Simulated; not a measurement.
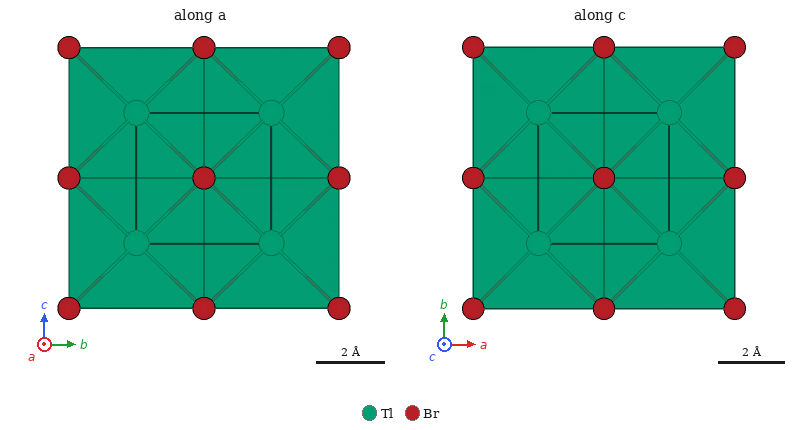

This polyhedral model is shown along the a axis and along the c axis. The conventional unit cell is drawn as a box. Some atoms of the next cells are drawn as well.

TlBr, space group P4/mmm (No. 123), a = 3.99 Å, b = 3.99 Å, c = 3.86 Å, α = 90.00°, β = 90.00°, γ = 90.00°.

Calculation details: DFT, PBE, plane waves, PAW; a cutoff energy of 420 eV, k-points about 0.27 Å⁻¹ apart, Fermi-Dirac smearing of 0.02 eV, no spin polarisation.

Predict the gap.

A semiconductor at this level, with a gap of 1.62 eV, indirect; the smallest direct gap is 1.72 eV.

How far is the cell from zero pressure?

The computed pressure is 1.9 GPa (compressed: it would expand). The stress isn't hydrostatic: its largest component is 2.5 GPa in size.

Origin of the cell: a structure type filled with these elements by a generator (whether the compound takes this form wasn't checked). The cell was then strained or its atoms displaced on purpose. It went into a calculation with the program.

The PBE single point behind this (2 atoms in its input) needed 0.98 s on 4 threads (processor not recorded). The program was a development build.
